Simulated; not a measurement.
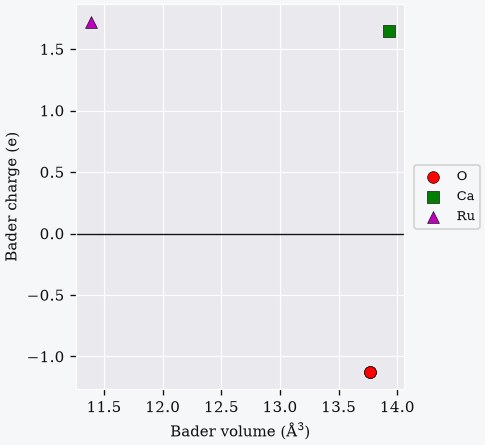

Bader charges of the atoms (positive: electrons lost), against the volumes of their basins. System: CaRuO₃, space group Pm-3m (No. 221), 5 atoms in the cell. Computed with an electronic-structure code: DFT with PBE, PAW plane waves, Ueff = 3.27 eV on Ru d, spin-polarised, 6×6×6 k mesh, Fermi-Dirac smearing of 0.1 eV.

The Bader charges are Ru +1.72 e, Ca +1.65 e and O −1.12 e. Summed over the cell, Ru gives up most (1.7 e) and O takes most (3.4 e). Ca has the largest basins, 13.9 Å³ on average, and Ru the smallest, 11.4 Å³.

The structure was built from a prototype or by substitution, so it need not be a known phase. The cell is at −13 GPa in this functional.

Cost: the run behind this (5 atoms in its input) took 1.7 min of wall time on one thread (processor not recorded). The program was a development build.
